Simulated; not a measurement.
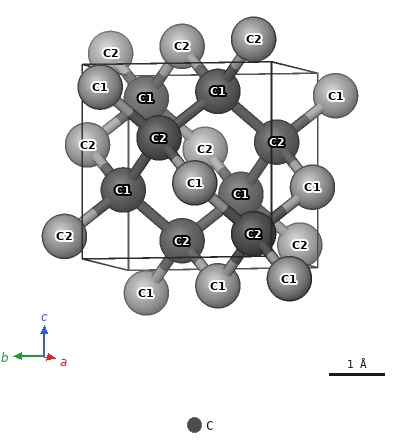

*The input geometry (ball-and-stick view of the cell 4 times as large as that of the calculation, set on its symmetry axes, seen at an oblique angle; neighbours outside the cell are drawn fainter; atoms are numbered from 1 in the order of the input). An atom can appear more than once, as a periodic image.*

C: geometry relaxation

System: C (2 atoms in the cell).
Method: DFT, PBEsol, plane waves, PAW, Ueff = 20 eV on C p, no spin polarisation.

The structure was built on a prototype by a generator; it need not be a known phase. Some settings of this run were made unusual or wrong on purpose. Figures and captions count atoms from 1; the log counts them from 0 in places.

Input
```yaml
crystal:
  lattice:
    - [0.0, 1.7863159877, 1.7863159877]
    - [1.7863159877, 0.0, 1.7863159877]
    - [1.7863159877, 1.7863159877, 0.0]
  atoms:
    - { symbol: C, position: [-0.125, -0.125, -0.125] }
    - { symbol: C, position: [0.125, 0.125, 0.125] }
kpoints:
  mp_grid: { grid: [16, 16, 16] }
scf:
  occupations: { method: fermi_dirac, width: 0.02 }
  max_iter: 80
hamiltonian:
  xc: pbesol
  pseudopotentials: { kind: paw }
  hubbard: { sites: [{ species: C, l: p, u_eff: 20.0 }] }
output:
  forces: true
  stress: true
relax:
  f_tol: 0.005
  max_steps: 40
  cell: {}
```

Run on 2 threads of Arm Neoverse V2, 128 GiB of memory available, shared host.

Launch command:
```bash
dft run input.yaml --threads 2 --pin off --max-ram 4096MiB --backend cpu --events-out ev --progress --plain --runs-dir out
```

The program's output
```
The last accepted step is kept in [file] (removed where the run ends without a failure and the disk answers)
C: projections on atomic orbitals take those of the free atom [He] 2s2 2p2, of charge +0.00 (hamiltonian.pseudopotentials.projection_atoms); the dataset's partial waves leave at most 3.7e-9 of an orbital's norm unspanned inside its sphere
Engine: dft, aarch64-unknown-linux-gnu
Pseudopotentials: kind: paw
Pseudopotential: C, paw, valence charge 4, recommended cutoff 420 eV (normal), C.paw
Functional definition: PBEsol
  exchange = pbesol_x
  correlation = pbesol_c
Crystal: 2 atoms, lattice volume = 11.400 Å³
Basis set: ecut = 420 eV, 229 PW (Γ), exchange–correlation on 36×36×36 points (8 copies of the dense FFT grid, shifted against one another)
Bands: 8, of which v1, the nominal top of the filled ones, is band 4 counted from 1 (3 counted from 0)
Symmetry: 48 space group operations
Space group: Fd-3m (ITA 227), of the structure as read, at distance tolerance 2.3e-5 Å
k-points: 145 of 4096
Non-local potential: C, projectors of the file, l = 0: 2, l = 1: 2, l = 2: 1
PAW form: soft (Blöchl's): semilocal exchange-correlation on the pseudo side does not see the compensation charge
PAW frozen core: C, regenerated for the run's functional, and the local potential with it (the file was generated under x = pbe(κ = 0.804, μ = 0.2195149727645171), c = pbe(β = 0.06672455060314922))
PAW one-centre angular grid: C, 110 points (default); XC on 64 Gauss nodes
Initial density: superposition of atomic densities (chi_scale 0.1, normalization cell)
Initial wavefunctions: pseudopotential atomic-orbital guess
Functional: x = pbesol(κ = 0.804, μ = 0.12345679012345678), c = pbesol(β = 0.046)
SCF iter   1: F=—  HF=-460.745403 eV  |F-HF|=—  |Δ(HF+E_count)|=         —  Δρ=1.44e-1  dr2=1.71e0  ethr=3.10e-3  ⟨swp⟩=4.7  Hψ=7600  notcnv=0
preconditioner: auto → none  [insulator: Δε(μ)=3.217 eV  Ē_g=19.270 eV  σ=0.020 eV  W_gap=1.00  n_scr=0 (ndim 8)  ℏωp=31.1 eV  f_vac=0.000  D(μ)=0.00/eV (n_scr^D=0)  ε∞_Penn≈3.6]
SCF iter   2: F=—  HF=-462.328810 eV  |F-HF|=—  |Δ(HF+E_count)|=    1.58e0  Δρ=5.20e-2  dr2=1.87e-1  ethr=3.10e-3  ⟨swp⟩=2.5  Hψ=3429  notcnv=0
SCF iter   3: F=—  HF=-463.323713 eV  |F-HF|=—  |Δ(HF+E_count)|=   9.95e-1  Δρ=2.73e-3  dr2=1.57e-4  ethr=2.34e-3  ⟨swp⟩=2.4  Hψ=2429  notcnv=0
SCF iter   4: F=—  HF=-463.338888 eV  |F-HF|=—  |Δ(HF+E_count)|=   1.52e-2  Δρ=8.27e-4  dr2=3.29e-5  ethr=1.96e-6  ⟨swp⟩=2.2  Hψ=3220  notcnv=0
SCF iter   5: F=—  HF=-463.338879 eV  |F-HF|=—  |Δ(HF+E_count)|=   9.22e-6  Δρ=1.90e-5  dr2=1.12e-8  ethr=1.25e-9  ⟨swp⟩=4.0  Hψ=4531  notcnv=0
SCF iter   6: F=-463.338879 eV  HF=-463.338879 eV  |F-HF|=9.19e-11  |Δ(HF+E_count)|=   8.99e-9  Δρ=1.45e-6  dr2=7.85e-11  ethr=1.40e-10  ⟨swp⟩=1.4  Hψ=3523  notcnv=0
SCF 1 converged in 6 iterations: F = -463.338879 eV  dr2 = 7.85e-11
  greatest PAW one-centre occupation: 0.638 electrons in one spin orbital (limit 2), on the C atom at site 1 (counted from 0), in its partial waves of l = 0
relax step   1: F+E_penalty+E_count = -463.33887919 eV  Δ(F+E_penalty+E_count) = +0.000e0 eV  max|allowed force component| = 1.388e-17 eV/Å  Δτ_max = 0.0000 Å  P = -8.833 GPa  Ω = 11.400 Å³  (6 SCF iters, dr2 threshold 1.00e-7 eV, accepted)
Crystal: 2 atoms, lattice volume = 11.261 Å³
Initial density: handed on by an earlier stage of this run
Initial wavefunctions: those handed on with the density
iter 1 solved again at ethr=1.25e-5 eV; its pass at ethr=3.10e-3 eV (dr2=1.00e-3 eV) is discarded
SCF iter   1: F=—  HF=-463.345485 eV  |F-HF|=—  |Δ(HF+E_count)|=         —  Δρ=3.21e-3  dr2=9.87e-4  ethr=1.25e-5  ⟨swp⟩=1.0  Hψ=8695  notcnv=0
preconditioner: auto → none  [insulator: Δε(μ)=4.129 eV  Ē_g=19.707 eV  σ=0.020 eV  W_gap=1.00  n_scr=0 (ndim 8)  ℏωp=31.3 eV  f_vac=0.000  D(μ)=0.00/eV (n_scr^D=0)  ε∞_Penn≈3.5]
SCF iter   2: F=—  HF=-463.345215 eV  |F-HF|=—  |Δ(HF+E_count)|=   2.69e-4  Δρ=1.09e-3  dr2=1.19e-4  ethr=1.23e-5  ⟨swp⟩=2.7  Hψ=1870  notcnv=0
SCF iter   3: F=—  HF=-463.345212 eV  |F-HF|=—  |Δ(HF+E_count)|=   3.76e-6  Δρ=8.19e-5  dr2=2.46e-7  ethr=1.48e-6  ⟨swp⟩=2.5  Hψ=1767  notcnv=0
SCF iter   4: F=-463.345214 eV  HF=-463.345214 eV  |F-HF|=2.69e-10  |Δ(HF+E_count)|=   2.72e-6  Δρ=6.15e-6  dr2=1.59e-9  ethr=2.50e-9  ⟨swp⟩=4.0  Hψ=3468  notcnv=0
SCF 2 converged in 4 iterations: F = -463.345214 eV  dr2 = 1.59e-9
  greatest PAW one-centre occupation: 0.640 electrons in one spin orbital (limit 2), on the C atom at site 1 (counted from 0), in its partial waves of l = 0
relax step   2: F+E_penalty+E_count = -463.34521429 eV  Δ(F+E_penalty+E_count) = -6.335e-3 eV  max|allowed force component| = 1.665e-16 eV/Å  Δτ_max = 0.0000 Å  P = -3.609 GPa  Ω = 11.261 Å³  energy of the carried Pulay correction = +9.090e-4 eV  (4 SCF iters, dr2 threshold 2.00e-7 eV, accepted)
Crystal: 2 atoms, lattice volume = 11.167 Å³
iter 1 solved again at ethr=5.95e-6 eV; its pass at ethr=3.10e-3 eV (dr2=4.76e-4 eV) is discarded
SCF iter   1: F=—  HF=-463.347004 eV  |F-HF|=—  |Δ(HF+E_count)|=         —  Δρ=2.22e-3  dr2=4.68e-4  ethr=5.95e-6  ⟨swp⟩=1.0  Hψ=8237  notcnv=0
preconditioner: auto → none  [insulator: Δε(μ)=4.153 eV  Ē_g=19.834 eV  σ=0.020 eV  W_gap=1.00  n_scr=0 (ndim 8)  ℏωp=31.4 eV  f_vac=0.000  D(μ)=0.00/eV (n_scr^D=0)  ε∞_Penn≈3.5]
SCF iter   2: F=—  HF=-463.346876 eV  |F-HF|=—  |Δ(HF+E_count)|=   1.28e-4  Δρ=7.58e-4  dr2=5.65e-5  ethr=5.86e-6  ⟨swp⟩=2.0  Hψ=1691  notcnv=0
SCF iter   3: F=—  HF=-463.346873 eV  |F-HF|=—  |Δ(HF+E_count)|=   3.04e-6  Δρ=5.62e-5  dr2=1.15e-7  ethr=2.50e-9  ⟨swp⟩=3.0  Hψ=4674  notcnv=0
SCF iter   4: F=-463.346874 eV  HF=-463.346874 eV  |F-HF|=1.18e-10  |Δ(HF+E_count)|=   1.26e-6  Δρ=4.18e-6  dr2=6.82e-10  ethr=1.43e-9  ⟨swp⟩=3.9  Hψ=3230  notcnv=0
SCF 3 converged in 4 iterations: F = -463.346874 eV  dr2 = 6.82e-10
  greatest PAW one-centre occupation: 0.641 electrons in one spin orbital (limit 2), on the C atom at site 1 (counted from 0), in its partial waves of l = 0
relax step   3: F+E_penalty+E_count = -463.34687426 eV  Δ(F+E_penalty+E_count) = -1.660e-3 eV  max|allowed force component| = 1.573e-16 eV/Å  Δτ_max = 0.0000 Å  P = +0.100 GPa  Ω = 11.167 Å³  energy of the carried Pulay correction = +1.530e-3 eV  (4 SCF iters, dr2 threshold 2.00e-7 eV, accepted)
Crystal: 2 atoms, lattice volume = 11.169 Å³
iter 1 solved again at ethr=4.52e-9 eV; its pass at ethr=3.10e-3 eV (dr2=3.62e-7 eV) is discarded
SCF iter   1: F=—  HF=-463.346858 eV  |F-HF|=—  |Δ(HF+E_count)|=         —  Δρ=6.05e-5  dr2=3.56e-7  ethr=4.52e-9  ⟨swp⟩=1.0  Hψ=8197  notcnv=0
preconditioner: auto → none  [insulator: Δε(μ)=4.147 eV  Ē_g=19.832 eV  σ=0.020 eV  W_gap=1.00  n_scr=0 (ndim 8)  ℏωp=31.4 eV  f_vac=0.000  D(μ)=0.00/eV (n_scr^D=0)  ε∞_Penn≈3.5]
SCF iter   2: F=—  HF=-463.346858 eV  |F-HF|=—  |Δ(HF+E_count)|=   9.79e-8  Δρ=2.11e-5  dr2=4.45e-8  ethr=4.45e-9  ⟨swp⟩=2.0  Hψ=1663  notcnv=0
SCF iter   3: F=-463.346858 eV  HF=-463.346858 eV  |F-HF|=6.88e-10  |Δ(HF+E_count)|=   3.60e-9  Δρ=1.80e-6  dr2=1.20e-10  ethr=3.15e-10  ⟨swp⟩=4.0  Hψ=3478  notcnv=0
SCF 4 converged in 3 iterations: F = -463.346858 eV  dr2 = 1.20e-10
relax step   4: F+E_penalty+E_count = -463.34685830 eV  Δ(F+E_penalty+E_count) = +1.596e-5 eV  max|allowed force component| = 3.932e-17 eV/Å  Δτ_max = 0.0000 Å  P = -0.001 GPa  Ω = 11.169 Å³  energy of the carried Pulay correction = +1.514e-3 eV  (3 SCF iters, dr2 threshold 2.52e-8 eV, accepted)
Initial wavefunctions: pseudopotential atomic-orbital guess (no wavefunctions were taken with the density)
iter 1 solved again at ethr=2.72e-8 eV; its pass at ethr=3.10e-3 eV (dr2=2.17e-6 eV) is discarded
SCF iter   1: F=—  HF=-463.345529 eV  |F-HF|=—  |Δ(HF+E_count)|=         —  Δρ=1.63e-4  dr2=4.20e-7  ethr=2.72e-8  ⟨swp⟩=3.0  Hψ=10973  notcnv=0
preconditioner: auto → none  [insulator: Δε(μ)=4.147 eV  Ē_g=19.833 eV  σ=0.020 eV  W_gap=1.00  n_scr=0 (ndim 8)  ℏωp=31.4 eV  f_vac=0.000  D(μ)=0.00/eV (n_scr^D=0)  ε∞_Penn≈3.5]
SCF iter   2: F=—  HF=-463.345529 eV  |F-HF|=—  |Δ(HF+E_count)|=   2.86e-7  Δρ=8.08e-5  dr2=9.33e-8  ethr=5.25e-9  ⟨swp⟩=1.0  Hψ=1164  notcnv=0
SCF iter   3: F=—  HF=-463.345529 eV  |F-HF|=—  |Δ(HF+E_count)|=   1.18e-7  Δρ=4.13e-6  dr2=2.33e-10  ethr=1.17e-9  ⟨swp⟩=2.0  Hψ=1740  notcnv=0
SCF iter   4: F=-463.345529 eV  HF=-463.345529 eV  |F-HF|=2.79e-12  |Δ(HF+E_count)|=  4.79e-10  Δρ=3.00e-7  dr2=2.47e-12  ethr=1.00e-12  ⟨swp⟩=5.0  Hψ=4059  notcnv=0
SCF 5 converged in 4 iterations: F = -463.345529 eV  dr2 = 2.47e-12
relax step   5: F+E_penalty+E_count = -463.34552889 eV  Δ(F+E_penalty+E_count) = +1.329e-3 eV  max|allowed force component| = 1.203e-16 eV/Å  Δτ_max = 0.0000 Å  P = -0.206 GPa  Ω = 11.169 Å³  stress off target by 2.06e-1 GPa  SCF on the basis re-selected at this cell (its energy is not comparable with the rows above)  (4 SCF iters)
basis re-selected at this cell: Δ(F+E_penalty+E_count) = +1.329e-3 eV, ΔP = -0.205 GPa vs the last step (what re-selecting the basis moved, of the pressure what is left beyond the Pulay correction that the steps carried, after the strain that the cell walked since its last selection, with what the two solves' SCF thresholds leave and, on support functions, any second-order correction that the steps lacked; it is no measure of the basis error at this ecutwfc). This SCF's stress stands 2.06e-1 GPa from its target on what of the cell is left free (relax.cell.stress_tol is 5.00e-2 GPa) and its largest allowed force component is 1.20e-16 eV/Å (relax.f_tol is 5.00e-3 eV/Å): not within both, so this SCF does not close the relaxation
Crystal: 2 atoms, lattice volume = 11.164 Å³
iter 1 solved again at ethr=1.80e-8 eV; its pass at ethr=3.10e-3 eV (dr2=1.44e-6 eV) is discarded
SCF iter   1: F=—  HF=-463.345566 eV  |F-HF|=—  |Δ(HF+E_count)|=         —  Δρ=1.22e-4  dr2=1.42e-6  ethr=1.80e-8  ⟨swp⟩=1.0  Hψ=8181  notcnv=0
preconditioner: auto → none  [insulator: Δε(μ)=4.149 eV  Ē_g=19.839 eV  σ=0.020 eV  W_gap=1.00  n_scr=0 (ndim 8)  ℏωp=31.4 eV  f_vac=0.000  D(μ)=0.00/eV (n_scr^D=0)  ε∞_Penn≈3.5]
SCF iter   2: F=—  HF=-463.345565 eV  |F-HF|=—  |Δ(HF+E_count)|=   3.90e-7  Δρ=4.18e-5  dr2=1.71e-7  ethr=1.77e-8  ⟨swp⟩=2.0  Hψ=1688  notcnv=0
SCF iter   3: F=-463.345565 eV  HF=-463.345565 eV  |F-HF|=3.26e-9  |Δ(HF+E_count)|=   7.84e-9  Δρ=3.11e-6  dr2=3.51e-10  ethr=1.33e-9  ⟨swp⟩=4.0  Hψ=3476  notcnv=0
SCF 6 converged in 3 iterations: F = -463.345565 eV  dr2 = 3.51e-10
relax step   6: F+E_penalty+E_count = -463.34556542 eV  Δ(F+E_penalty+E_count) = -3.653e-5 eV  max|allowed force component| = 1.295e-16 eV/Å  Δτ_max = 0.0000 Å  P = -0.002 GPa  Ω = 11.164 Å³  energy of the carried Pulay correction = +3.319e-5 eV  (3 SCF iters, dr2 threshold 1.06e-7 eV, accepted)
iter 1 solved again at ethr=1.83e-8 eV; its pass at ethr=3.10e-3 eV (dr2=1.46e-6 eV) is discarded
SCF iter   1: F=—  HF=-463.345516 eV  |F-HF|=—  |Δ(HF+E_count)|=         —  Δρ=7.06e-6  dr2=1.22e-9  ethr=1.83e-8  ⟨swp⟩=3.4  Hψ=11118  notcnv=0
SCF iter   2: F=—  HF=-463.345516 eV  |F-HF|=—  |Δ(HF+E_count)|=   2.24e-9  Δρ=3.30e-6  dr2=2.48e-10  ethr=1.52e-11  ⟨swp⟩=2.2  Hψ=1646  notcnv=0
SCF iter   3: F=-463.345516 eV  HF=-463.345516 eV  |F-HF|=2.16e-12  |Δ(HF+E_count)|=   1.16e-9  Δρ=1.61e-7  dr2=7.63e-13  ethr=1.00e-12  ⟨swp⟩=3.7  Hψ=4767  notcnv=0
SCF 7 converged in 3 iterations: F = -463.345516 eV  dr2 = 7.63e-13
relax step   7: F+E_penalty+E_count = -463.34551559 eV  Δ(F+E_penalty+E_count) = +4.983e-5 eV  max|allowed force component| = 1.110e-16 eV/Å  Δτ_max = 0.0000 Å  P = -0.005 GPa  Ω = 11.164 Å³  stress off target by 4.84e-3 GPa  SCF on the basis re-selected at this cell (its energy is not comparable with the rows above)  (3 SCF iters)
```

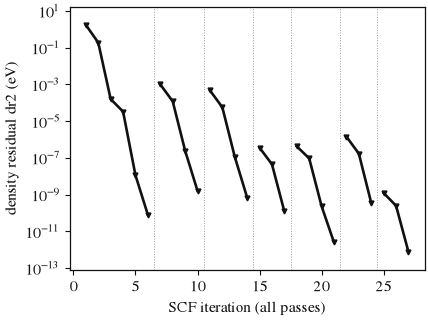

*Convergence of the self-consistent field: density residual dr2 against the SCF iteration. The dotted lines part the SCF passes of the relaxation: geometry steps, rejected trials and re-solves on a re-selected basis.*

The 7 passes take 3 to 6 iterations each, 27 in all.

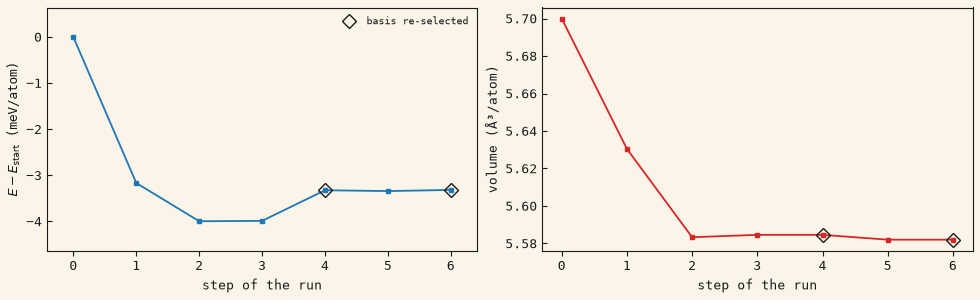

*Progress of the relaxation, step by step (the first geometry is step 0 here and step 1 in the log).*

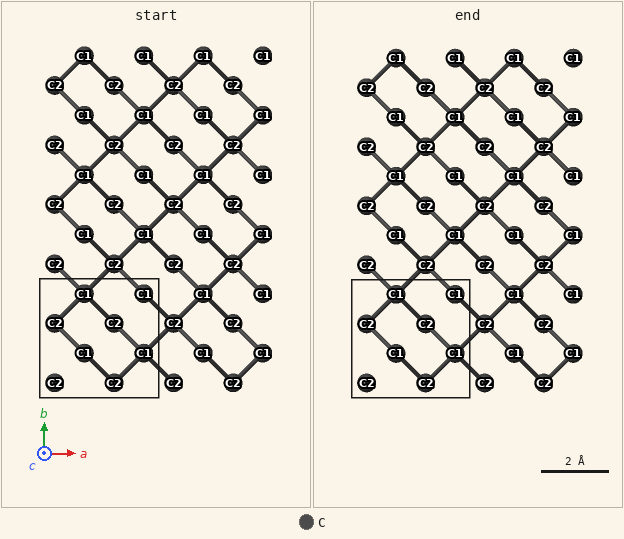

*Before (left) and after (right) the relaxation, at one scale (ball-and-stick view of the cell 4 times as large as that of the calculation, set on its symmetry axes, repeated 2 × 3 × 1, along the c axis).*

The energy falls by 3.3 meV per atom in 4 geometry steps. All forces vanish by symmetry, so only the cell relaxes. The pressure goes from −8.83 to 0.00 GPa. 1 further SCF at an unchanged geometry re-selected the plane-wave basis for the new cell. No atom moves by more than 0.005 Å relative to the cell. The drawn cell changes as follows: a = b = c 3.573 → 3.548 Å (−0.7 %); the volume changes by −2.1 %. Among the contacts that change: C1–C2 1.547 → 1.536 Å. The space group stays Fd-3m (No. 227). The energy change given includes the shifts at the re-selections in mid-walk, which come without any move. A last SCF at the same geometry on a re-selected plane-wave basis shifts the energy by +0.0 meV per atom. (Atoms are counted from 1 in the order of the input.)

```
basis re-selected at this cell: Δ(F+E_penalty+E_count) = +4.983e-5 eV, ΔP = -0.003 GPa vs the last step (what re-selecting the basis moved, of the pressure what is left beyond the Pulay correction that the steps carried, after the strain that the cell walked since its last selection, with what the two solves' SCF thresholds leave and, on support functions, any second-order correction that the steps lacked; it is no measure of the basis error at this ecutwfc). This SCF's stress stands 4.84e-3 GPa from its target on what of the cell is left free (relax.cell.stress_tol is 5.00e-2 GPa) and its largest allowed force component is 1.11e-16 eV/Å (relax.f_tol is 5.00e-3 eV/Å): within both
SCF converged after 3 iterations
Free energy (F): -463.345516 eV
Harris-Foulkes:  -463.345516 eV  (|F-HF|=2.16e-12)
Internal energy: -463.345516 eV  (E = F + TS)
E sigma→0 (E₀):  -463.345516 eV
Fermi energy:    15.448309 eV
--- Per-component energies (eV) ---
  E_band       = 34.587911
  E_kinetic    = 185.095328
  E_local      = -120.410204  (includes V_loc(G=0)·N_el)
  E_nonlocal   = 53.437066
  E_hartree    = 26.055224
  E_xc         = -96.945536
  E_vxc        = -120.732468  (∫ρ·V_xc dr)
  E_hubbard    = 29.988645  (on-site DFT+U / exact-exchange correction)
  E_vhub       = -1.189988  (the Hubbard potential's part of the band-sum identity)
  E_paw        = -190.790335  (= ΣΔE_a)
  E_vpaw       = -13.722288  (= ΣTr[D̂ρ^β])
  E_aug_tail   = 0.000017  (compensation charges beyond the density's cutoff)
  E_ewald      = -349.817922
  E_core_change = 0.042201  (= ΣΔE_core)
  E_smearing   = -0.000000  (= −TS)
  E_closure    = 0.000000  (closes the sum)
  Σ components = -463.345516   (vs F -463.345516, Δ=0.00e0)
--- Forces (eV/Å), atoms counted from 1 ---
  atom   1  C      0.00000000     0.00000000    -0.00000000
  atom   2  C     -0.00000000    -0.00000000     0.00000000
  max |Σ_I F_I| component: 1.39e-17 eV/Å
--- Stress (GPa, compression-positive) ---
       -0.004838      -0.000000      -0.000000
       -0.000000      -0.004838      -0.000000
       -0.000000      -0.000000      -0.004838
  P = ⅓ Tr σ = -0.0048 GPa (-0.048 kbar)
Occupation matrices written to [file]
--- Relaxed structure (5 steps of the walk, 5 accepted, 2 SCFs on fresh bases) ---
  F+E_penalty+E_count = -463.34551559 eV   max|allowed force component| = 1.110e-16 eV/Å   (the final SCF, on the basis selected at the relaxed cell)
  cell:  # Å, volume = 11.1640 Å³
    - [-9.100015989999468e-34, 1.7739052747256159, 1.7739052747256159]
    - [1.7739052747256159, -7.173328440060823e-34, 1.7739052747256159]
    - [1.7739052747256159, 1.7739052747256159, -3.0890692949429513e-34]
  atoms:
    - { symbol: C, position: [-0.125, -0.125, -0.125] }
    - { symbol: C, position: [0.125, 0.125, 0.125] }
```

Trajectory as extended XYZ (Å, eV, eV/Å), 7 frames, from step=1 to step=7
```
2
Lattice="0.0000 1.7863 1.7863 1.7863 0.0000 1.7863 1.7863 1.7863 0.0000" Properties=species:S:1:pos:R:3:forces:R:3 step=1 energy=-463.33888 pressure_GPa=-8.83
C    -0.4466   -0.4466   -0.4466    0.0000   0.0000   0.0000
C     0.4466    0.4466    0.4466    0.0000   0.0000   0.0000
2
Lattice="0.0000 1.7790 1.7790 1.7790 0.0000 1.7790 1.7790 1.7790 0.0000" Properties=species:S:1:pos:R:3:forces:R:3 step=2 energy=-463.34521 pressure_GPa=-3.61
C    -0.4448   -0.4448   -0.4448    0.0000   0.0000   0.0000
C     0.4448    0.4448    0.4448    0.0000   0.0000   0.0000
2
Lattice="0.0000 1.7740 1.7740 1.7740 0.0000 1.7740 1.7740 1.7740 0.0000" Properties=species:S:1:pos:R:3:forces:R:3 step=3 energy=-463.34687 pressure_GPa=0.10
C    -0.4435   -0.4435   -0.4435    0.0000   0.0000   0.0000
C     0.4435    0.4435    0.4435    0.0000   0.0000   0.0000
2
Lattice="0.0000 1.7742 1.7742 1.7742 0.0000 1.7742 1.7742 1.7742 0.0000" Properties=species:S:1:pos:R:3:forces:R:3 step=4 energy=-463.34686 pressure_GPa=-0.00
C    -0.4435   -0.4435   -0.4435    0.0000   0.0000   0.0000
C     0.4435    0.4435    0.4435    0.0000   0.0000   0.0000
2
Lattice="0.0000 1.7742 1.7742 1.7742 0.0000 1.7742 1.7742 1.7742 0.0000" Properties=species:S:1:pos:R:3:forces:R:3 step=5 energy=-463.34553 pressure_GPa=-0.21
C    -0.4435   -0.4435   -0.4435    0.0000   0.0000   0.0000
C     0.4435    0.4435    0.4435    0.0000   0.0000   0.0000
2
Lattice="0.0000 1.7739 1.7739 1.7739 0.0000 1.7739 1.7739 1.7739 0.0000" Properties=species:S:1:pos:R:3:forces:R:3 step=6 energy=-463.34557 pressure_GPa=-0.00
C    -0.4435   -0.4435   -0.4435    0.0000   0.0000   0.0000
C     0.4435    0.4435    0.4435    0.0000   0.0000   0.0000
2
Lattice="0.0000 1.7739 1.7739 1.7739 0.0000 1.7739 1.7739 1.7739 0.0000" Properties=species:S:1:pos:R:3:forces:R:3 step=7 energy=-463.34552 pressure_GPa=-0.00
C    -0.4435   -0.4435   -0.4435    0.0000   0.0000   0.0000
C     0.4435    0.4435    0.4435    0.0000   0.0000   0.0000
```

Outcome

| quantity | value |
| --- | --- |
| outcome | converged |
| space group (tolerance 0.01 Å) | Fd-3m (227) |
| electrons treated | 8 |
| free energy | −463.3455 eV |
| Fermi energy | 15.448 eV |
| pressure | 0.00 GPa |
| final volume | 11.16 Å³ |
| largest force (length of the vector) at the end | under 0.001 eV/Å |
| final cell | a = 2.509 Å, b = 2.509 Å, c = 2.509 Å, α = 60.00°, β = 60.00°, γ = 60.00° |
| wall time | 5.6 s (CPU time 11 s) |
| peak memory | 0.25 GiB |

What went wrong

A setting was made wrong on purpose: an enormous or negative U (`hamiltonian.hubbard`). Such a U lies far outside the physical range. The program still converged; that alone doesn't make its numbers results for the intended system.
